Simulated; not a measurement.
System: HfSiO₄.

How it was computed, with an electronic-structure code: relaxed lattice of one prototype by several density functionals, zero stress, symmetry kept, spin-unpolarised plane waves.

```json
{"setting": "prototype", "value": "anatase host"}
{"setting": "atoms in cell", "value": "6"}
{"setting": "periodic directions", "value": "3"}
```

Predict the volume per atom by functional. The cases: r2SCAN; PBEsol; PBE.

r2SCAN gives 11.241 Å³, PBEsol 11.268 Å³ and PBE 11.570 Å³.

```tsv
functional	volume per atom (Å³)	lattice constant a (Å)	lattice constant c (Å)
r2SCAN	11.241	3.718	9.761
PBEsol	11.268	3.714	9.802
PBE	11.570	3.752	9.861
```

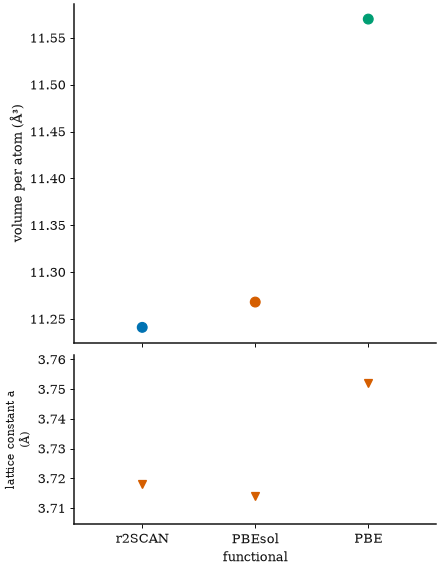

Timing: 3 timed runs behind this (inputs of 6 atoms) needed 34 to 55 s of wall time each, on 4 threads of Arm Neoverse V1. The machines were shared with other jobs. The program was a development build.
